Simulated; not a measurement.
Consider W.

The calculation's input:

```
crystal:
  lattice:
    - [-1.9615427436, 1.9614918126, 1.3866735884]
    - [1.9614918126, -1.9615427436, 1.3866735884]
    - [3.3009909405, 3.3009909405, -1.3867668686]
  atoms:
    - { symbol: W, position: [0.9999924972, 7.5028e-06, 0.0] }
    - { symbol: W, position: [0.7500075028, 0.2499924972, 0.5] }
hamiltonian:
  xc: revpbe
  pseudopotentials:
    kind: paw
    paw:
      W: "pseudopotentials/W.paw"
basis:
  ecutwfc: 420
  fft_grid_basis: typed
kpoints:
  mp_grid: { grid: [15, 15, 8], shift: [0, 0, 0] }
magnetization:
  spin_polarized: false
scf:
  occupations: { method: fermi_dirac, width: 0.1 }
  lower_state_search: "off"
output:
  stress: true
  write_density: true
  write_potential: true
  elf: true
  volumetric_format: npy
```

Below, planes, directions and counts refer to the conventional cell (a = 2.77 Å, b = 5.55 Å, c = 9.34 Å, α = 90.00°, β = 90.00°, γ = 90.00°).

Space group Fddd (the run itself found C2/c); set up as W, beta-Sn type; a generated structure, not necessarily the stable one; changed on purpose from its base cell (volume × 1.08); computed pressure about −18 GPa in this cell.

The calculation used DFT, revPBE, plane waves (420 eV) with PAW, scalar-relativistic.

> Predict the valence pseudo-density and electron localisation function between the atoms.

W–W (2.77 Å): the density is about 0.4 e/Å³ at the midpoint; the ELF is about 0.40 at the midpoint.

> Does the calculation make it a metal, or give it a gap?

It is gapless in this calculation (a metal or semimetal).

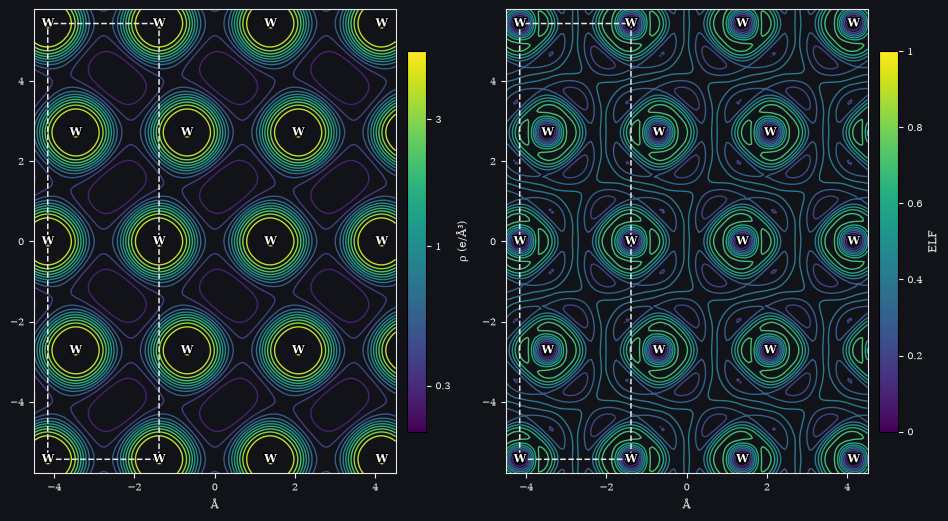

Computed valence pseudo-density and electron localisation function on the (011) plane of the conventional cell, in this order. 

In a PAW calculation such maps are meaningful between the atoms, not at the nuclei.

The revPBE equation of state behind this (2 atoms in its input) took 26 s of wall time on 2 threads (processor not recorded). The program was a development build.
